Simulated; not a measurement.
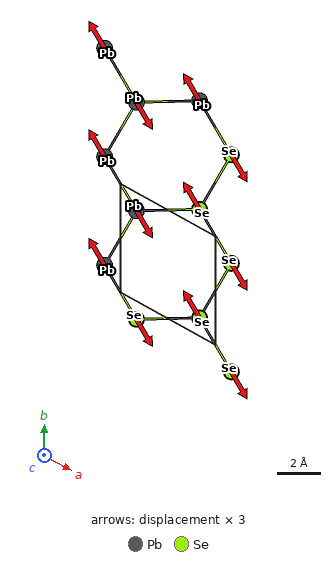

A relaxation of solid PbSe (built on the CdTe-36 type type). The starting structure is drawn; red arrows show the displacements (the part carried along by the change of the cell is left out), 3 times their true length.

Style: ball-and-stick. Shown: the cell of the calculation, repeated 1 × 2 × 1 with one cell outlined, along the c axis.

Level of theory: DFT, r2SCAN+rVV10, plane waves, PAW.

Input
```yaml
crystal:
  lattice:
    - [2.5849644252, -4.3882770744, 0.0]
    - [2.5849644252, 4.3882770744, 0.0]
    - [0.0, 0.0, 6.1496581937]
  atoms:
    - { symbol: Pb, position: [0.8322898644, 0.1677101356, 0.9375161896] }
    - { symbol: Pb, position: [0.1677101356, 0.8322898644, 0.4375161896] }
    - { symbol: Se, position: [0.1677835739, 0.8322164261, 0.9374838104] }
    - { symbol: Se, position: [0.8322164261, 0.1677835739, 0.4374838104] }
kpoints:
  mp_grid: { grid: [6, 6, 4] }
hamiltonian:
  xc: r2scan
  dispersion: rvv10
scf:
  occupations: { method: fermi_dirac, width: 0.03 }
relax:
  f_tol: 0.01
  cell: {}
  max_steps: 120
```

Run as
```bash
dft run input.yaml --threads 2 --pin off --max-ram 2211MiB --backend cpu --events-out ev --progress --plain --runs-dir out
```

> What did the optimiser do to the structure, and how much energy did it gain?

The energy falls by 0.635 eV per cell of the calculation in 11 accepted moves (12 points after the start). Largest force component: 0.0046 eV/Å at the start, 0.002 eV/Å at the end. Pressure: 0.60 GPa at the start and 0.01 GPa at the end. The SCF was repeated once at an unchanged geometry on a basis and grid sized afresh for the cell, which shifted the energy by 0.9 meV per cell of the calculation at most. The largest moves relative to the cell, 0.50 Å, are those of Pb1, Pb2, Se3 and Se4. Pb2 goes along [1 −1 0]. By element the largest moves are Pb 0.50 Å, Se 0.50 Å. The volume changes by −17.0 %, with a = b 5.093 → 4.338 Å (−14.8 %), c 6.150 → 6.154 Å (+0.1 %), γ 119.0° → 90.0°. Among the contacts that change: Pb1–Se3 5.832 → 3.070 Å, Pb1–Se3 (another image) 2.944 → 3.065 Å. New near contacts form: Pb1–Se3 (5.83 → 3.07 Å), Pb2–Se4 (5.83 → 3.07 Å). Bond angles that change, for instance: Se3–Pb1–Se3 121.6° → 179.9°, Pb2–Se4–Pb2 121.6° → 179.9°, Se3–Pb1–Se3 119.2° → 90.0°. Within 0.06 Å the space group is Cmcm at the start and Fm-3m at the end; at a tighter tolerance it can be lower.

The r2SCAN+rVV10 relaxation behind this (4 atoms in its input) took 8.5 min of wall time on 2 threads of Arm Neoverse N1, with a peak memory of 0.98 GiB. The host was shared with other jobs. The program was a development build.
